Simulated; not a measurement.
## Single-point calculation of BAs

- system: BAs (Pm-3m, 2 atoms in the cell)
- method: DFT, r2SCAN, plane waves, PAW, no spin polarisation

The structure was built on a prototype by a generator. The geometry comes from this level: r2SCAN. Figures and captions count atoms from 1; the log counts them from 0 in places.

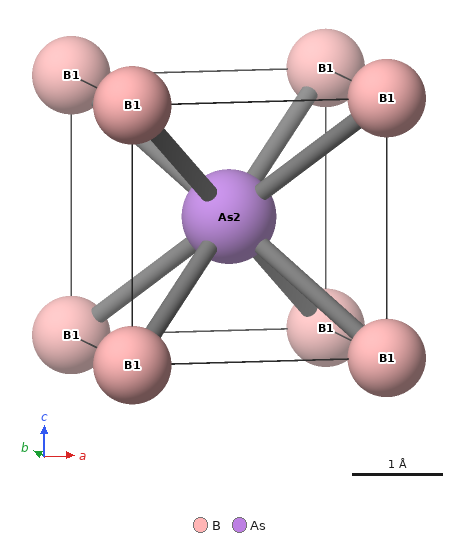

The structure as given in the input (ball-and-stick view of the cell of the calculation, seen slightly off an axis; atoms are numbered from 1 in the order of the input). Near neighbours in the crystal (not all of them lie inside the picture): B has 8 As at 2.53 Å; As has 8 B at 2.53 Å.

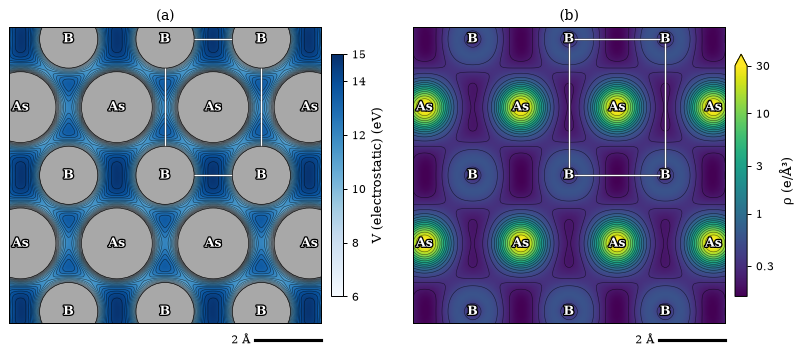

(a) electrostatic potential (local pseudopotential plus Hartree) felt by an electron; (b) valence charge density (pseudo) on the (011) plane of the conventional cell. Grey discs, where drawn, cover atomic cores. The plane passes through B and As nuclei. B–As (2.53 Å): the density is about 0.33 e/Å³ at the midpoint. Away from the nuclei the density in this plane falls to 0.15 e/Å³ at its lowest. Outside the cores the potential energy rises away from the atoms and is highest about 1.4 Å from the nearest atoms; outside the discs it spans about 9 eV, and its zero is arbitrary. The plotted fields are those of the smooth pseudo-waves, so they aren't physical inside the PAW spheres.

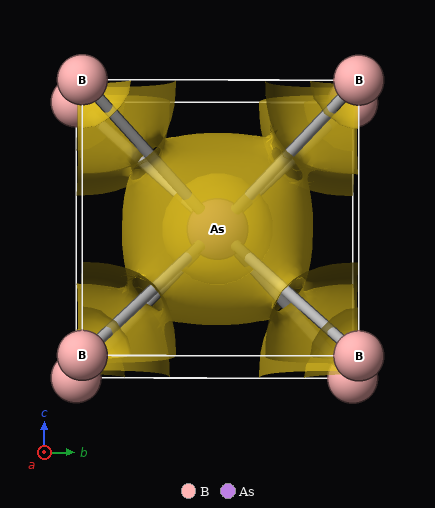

Isosurface of the ELF at 0.5 (yellow), seen at an oblique angle. Only the valence region is drawn (cores and ρ < 0.01 e/Å³ removed). Sticks mark near contacts. The outline is the cell set on symmetry axes. Values along some short contacts: B–As (2.53 Å): the ELF peaks at about 0.75 between the atoms.

These pictures come from the run below.

**The input**
```yaml
crystal:
  lattice:
    - [2.9251576879, 0.0, 0.0]
    - [0.0, 2.9251576879, 0.0]
    - [0.0, 0.0, 2.9251576879]
  atoms:
    - { symbol: B, position: [0.0, 0.0, 0.0] }
    - { symbol: As, position: [0.5, 0.5, 0.5] }
kpoints:
  mp_grid: { grid: [6, 6, 6] }
hamiltonian:
  xc: r2scan
scf:
  occupations: { method: fermi_dirac, width: 0.02 }
  n_extra_bands: 4
output:
  forces: true
  stress: true
  eigenvalues: true
  write_density: true
  write_potential: true
  elf: true
  volumetric_format: npy
```

Launched with:
```bash
dft run input.yaml --threads 4 --pin off --max-ram 3686MiB --backend cpu --events-out ev --progress --plain --runs-dir out
```

**What the program printed**
```
scf.n_extra_bands = 4 over 9 filled bands (N_el = 18.0): the run solves 13 bands
Engine: dft, x86_64-unknown-linux-gnu
Pseudopotentials: kind: paw
Pseudopotential: B, paw, valence charge 3, recommended cutoff 500 eV (meta_gga), B.paw
Pseudopotential: As, paw, valence charge 15, recommended cutoff 500 eV (meta_gga), As.paw
Functional definition: r2SCAN
  parameter k0 = 0.174
  parameter k1 = 0.065
  parameter a1 = 4.9479
  exchange = r2scan_x(k0 = k0, k1 = k1, a1 = a1)
  correlation = r2scan_c
Crystal: 2 atoms, lattice volume = 25.029 Å³
Basis set: ecut = 500 eV, 619 PW (Γ), exchange–correlation on 96×96×96 points (64 copies of the dense FFT grid, shifted against one another)
Bands: 13, of which v1, the nominal top of the filled ones, is band 9 counted from 1 (8 counted from 0)
Symmetry: 48 space group operations
Space group: Pm-3m (ITA 221), of the structure as read, at distance tolerance 2.9e-5 Å
k-points: 20 of 216
Non-local potential: B, projectors of the file, l = 0: 2, l = 1: 2, l = 2: 1
Non-local potential: As, projectors of the file, l = 0: 2, l = 1: 2, l = 2: 3, l = 3: 1
PAW form: soft (Blöchl's): semilocal exchange-correlation on the pseudo side does not see the compensation charge
PAW frozen core: B, regenerated for the run's functional (the file was generated under x = pbe(κ = 0.804, μ = 0.2195149727645171), c = pbe(β = 0.06672455060314922))
PAW frozen core: As, regenerated for the run's functional (the file was generated under x = pbe(κ = 0.804, μ = 0.2195149727645171), c = pbe(β = 0.06672455060314922))
PAW one-centre angular grid: B, 302 points (default); XC on 160 Gauss nodes
PAW one-centre angular grid: As, 590 points (default); XC on 160 Gauss nodes
Initial density: superposition of atomic densities (neutral atoms: chi_scale 0, normalization atom), corrected by the library's trained network
Initial wavefunctions: pseudopotential atomic-orbital guess
Functional: x = r2scan, c = r2scan; τ floored in thin density (d = 2e-4 eV/Å³)
SCF iter   1: F=—  HF=-5017.754490 eV  |F-HF|=—  |Δ(HF+E_count)|=         —  Δρ=1.00e-2  dr2=4.43e-2  dr2_τ=1.47e-2  ethr=1.77e-3  ⟨swp⟩=5.7  Hψ=1354  notcnv=0
preconditioner: auto → none  [insulator: Δε(μ)=0.174 eV  Ē_g=11.183 eV  σ=0.020 eV  W_gap=0.91  n_scr=6 (ndim 8)  ℏωp=21.0 eV  f_vac=0.000  D(μ)=0.45/eV (n_scr^D=0)  ε∞_Penn≈4.5]
SCF iter   2: F=—  HF=-5017.770498 eV  |F-HF|=—  |Δ(HF+E_count)|=   1.60e-2  Δρ=2.59e-3  dr2=1.99e-3  dr2_τ=4.21e-4  ethr=2.46e-4  ⟨swp⟩=2.6  Hψ=639  notcnv=0  defer=3
SCF iter   3: F=—  HF=-5017.770571 eV  |F-HF|=—  |Δ(HF+E_count)|=   7.29e-5  Δρ=1.25e-3  dr2=1.76e-4  dr2_τ=4.17e-6  ethr=1.11e-5  ⟨swp⟩=2.8  Hψ=494  notcnv=0  defer=3
SCF iter   4: F=—  HF=-5017.771040 eV  |F-HF|=—  |Δ(HF+E_count)|=   4.70e-4  Δρ=2.84e-4  dr2=2.88e-5  dr2_τ=7.85e-7  ethr=9.80e-7  ⟨swp⟩=2.0  Hψ=414  notcnv=0  defer=3
SCF iter   5: F=—  HF=-5017.771047 eV  |F-HF|=—  |Δ(HF+E_count)|=   6.55e-6  Δρ=4.83e-5  dr2=7.58e-7  dr2_τ=3.06e-9  ethr=1.60e-7  ⟨swp⟩=2.0  Hψ=340  notcnv=0  defer=3
SCF iter   6: F=-5017.771047 eV  HF=-5017.771047 eV  |F-HF|=3.21e-9  |Δ(HF+E_count)|=   1.11e-7  Δρ=1.13e-5  dr2=3.29e-8  dr2_τ=4.42e-10  ethr=5.56e-10  ⟨swp⟩=8.3  Hψ=1743  notcnv=0
SCF 1 converged in 6 iterations: F = -5017.771047 eV  dr2 = 3.29e-8
  greatest PAW one-centre occupation: 0.999 electrons in one spin orbital (limit 2), on the As atom at site 1 (counted from 0), in its partial waves of l = 2
SCF converged after 6 iterations
Free energy (F): -5017.771047 eV
Harris-Foulkes:  -5017.771047 eV  (|F-HF|=3.21e-9)
Internal energy: -5017.769974 eV  (E = F + TS)
E sigma→0 (E₀):  -5017.770511 eV
Entropy (-TS):   -0.001073 eV (-0.536 meV/atom)
Fermi energy:    12.757406 eV
--- Per-component energies (eV) ---
  E_band       = -192.592207
  E_kinetic    = 143.110274
  E_local      = -1540.511080  (includes V_loc(G=0)·N_el)
  E_nonlocal   = -656.424651
  E_hartree    = 879.812810
  E_xc         = -103.700575
  E_vxc        = -123.757121  (∫ρ·V_xc dr)
  E_paw        = -1926.780171  (= ΣΔE_a)
  E_vpaw       = 218.698070  (= ΣTr[D̂ρ^β])
  E_aug_tail   = -0.000006  (compensation charges beyond the density's cutoff)
  E_vtau       = 6.661774  (kinetic-family band-sum trace: ∫τ·v_τ [+ j·A + Jᵃ·Aᵃ] dr)
  E_ewald      = -1811.800725
  E_core_change = -1.475850  (= ΣΔE_core)
  E_smearing   = -0.001073  (= −TS)
  E_closure    = -0.000000  (closes the sum)
  Σ components = -5017.771047   (vs F -5017.771047, Δ=0.00e0)
--- Forces (eV/Å), atoms counted from 1 ---
  atom   1  B     -0.00000000     0.00000000    -0.00000000
  atom   2  As     0.00000000    -0.00000000    -0.00000000
  max |Σ_I F_I| component: 8.22e-32 eV/Å
--- Stress (GPa, compression-positive) ---
        1.982295       0.000000       0.000000
        0.000000       1.982295      -0.000000
        0.000000      -0.000000       1.982295
  P = ⅓ Tr σ = 1.9823 GPa (19.823 kbar)
--- Band table (eV; the first three rows and the last of 20) ---
  k-point 0: bands = ["-24.3356", "-24.3356", "-24.2829", "-24.2829", "-24.2829", "-3.9884", "11.7603", "11.7603", "11.7603", "12.6248", "18.8093", "18.8093", "22.8104"]
  k-point 1: bands = ["-24.3351", "-24.3239", "-24.2866", "-24.2866", "-24.2826", "-3.5194", "8.2171", "12.2432", "12.2432", "14.1128", "19.2889", "21.1281", "21.5775"]
  k-point 2: bands = ["-24.3340", "-24.3006", "-24.2938", "-24.2938", "-24.2820", "-2.1664", "4.2559", "13.6639", "13.6639", "15.3383", "18.8053", "18.8053", "19.3426"]
  k-point 19: bands = ["-24.3134", "-24.3134", "-24.3134", "-24.2616", "-24.2616", "5.2461", "9.4348", "9.4348", "9.4348", "9.8439", "10.6365", "10.6365", "10.6365"]
```

**File v_z.tsv**
```
# z_ang	v_es[eV]	v_tot[eV]
# format = dft-planar-average/11
# xc	r2scan
# density_cutoff_ev	2000
# datasets	B=:simpson_from_first_knot:soft:shift=0	As=:simpson_from_first_knot:soft:shift=0
# lattice	2.925157688	0.000000000	0.000000000
# lattice	0.000000000	2.925157688	0.000000000
# lattice	0.000000000	0.000000000	2.925157688
# sites	2
# site	5	0.000000000	0.000000000	0.000000000
# site	33	1.462578844	1.462578844	1.462578844
0.000000	4.890029e0	-6.602829e0
0.121882	5.191263e0	-6.051743e0
0.243763	6.023155e0	-5.335256e0
0.365645	7.151216e0	-4.614393e0
0.487526	8.064964e0	-3.951516e0
0.609408	8.297440e0	-4.036913e0
0.731289	7.929489e0	-4.576580e0
0.853171	7.492137e0	-5.217795e0
0.975053	7.449927e0	-5.400707e0
1.096934	7.820955e0	-5.137207e0
1.218816	8.366616e0	-4.506832e0
1.340697	8.830597e0	-4.031360e0
1.462579	9.009668e0	-4.033428e0
1.584460	8.830597e0	-4.031360e0
1.706342	8.366616e0	-4.506832e0
1.828224	7.820955e0	-5.137207e0
1.950105	7.449927e0	-5.400707e0
2.071987	7.492137e0	-5.217795e0
2.193868	7.929489e0	-4.576580e0
2.315750	8.297440e0	-4.036913e0
2.437631	8.064964e0	-3.951516e0
2.559513	7.151216e0	-4.614393e0
2.681395	6.023155e0	-5.335256e0
2.803276	5.191263e0	-6.051743e0
```

**Results in brief**

- outcome: converged
- space group (tolerance 0.01 Å): Pm-3m (221)
- electrons treated: 18
- free energy: −5017.7710 eV
- Fermi energy: 12.757 eV
- band gap: none (metallic)
- pressure: 1.98 GPa
- largest force (length of the vector): under 0.001 eV/Å
- hardware: 4 threads of an x86-64 CPU, shared host
- wall time: 1.5 s (CPU time 3.7 s)
- peak memory: 0.38 GiB
